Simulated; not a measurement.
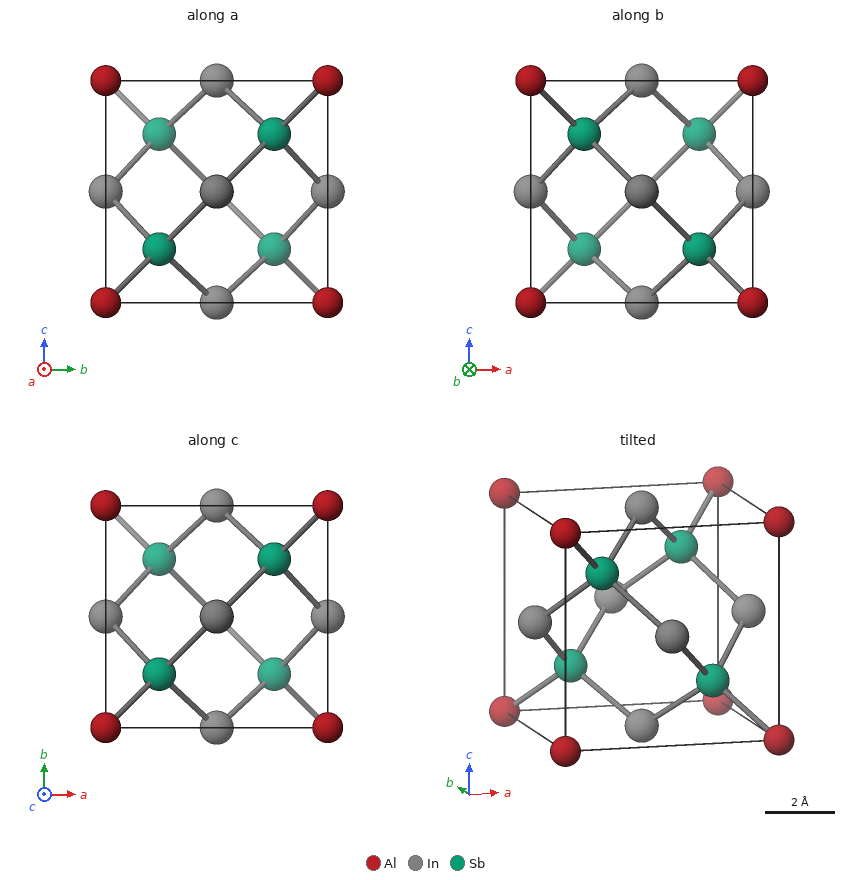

The structure above is drawn in ball-and-stick style and viewed along the a axis, along the b axis, along the c axis and slightly off an axis. One conventional unit cell is framed, with atoms on its boundary repeated.

Lattice parameters: a = 6.5273 Å, b = 6.5273 Å, c = 6.5273 Å, α = 90.000°, β = 90.000°, γ = 90.000°.

Write the structure as a CIF in P1 with every atom of the cell, with free fractional coordinates to two decimals.

Answer.
```cif
data_structure
_symmetry_space_group_name_H-M 'P 1'
_symmetry_Int_Tables_number 1
_cell_length_a 6.5273
_cell_length_b 6.5273
_cell_length_c 6.5273
_cell_angle_alpha 90.000
_cell_angle_beta 90.000
_cell_angle_gamma 90.000
_cell_volume 278.10
loop_
_atom_site_label
_atom_site_type_symbol
_atom_site_fract_x
_atom_site_fract_y
_atom_site_fract_z
_atom_site_occupancy
Al1 Al 0.00 0.00 0.00 1
In1 In 0.50 0.00 0.50 1
In2 In 0.50 0.50 0.00 1
In3 In 0.00 0.50 0.50 1
Sb1 Sb 0.76 0.24 0.24 1
Sb2 Sb 0.76 0.76 0.76 1
Sb3 Sb 0.24 0.24 0.76 1
Sb4 Sb 0.24 0.76 0.24 1
```

Origin of the cell: a structure type filled with these elements by a generator (whether the compound takes this form wasn't checked). Earlier steps of the study, as a rule a relaxation of our own, may have changed the cell and positions, so they can lie some per cent off the listed ones. An electronic-structure calculation with the program was run on it.

Run time: the PBE single point behind this (8 atoms in its input) needed 7.3 min of wall time on one thread of Intel Xeon at 2.5 GHz (Skylake/Cascade Lake), with a peak memory of 1.2 GiB. The command was `dft run input.yaml --threads 1 --pin off --max-ram 2560MiB --backend cpu --events-out ev --progress --plain --runs-dir out`. The host was shared with other jobs. The program was a development build.
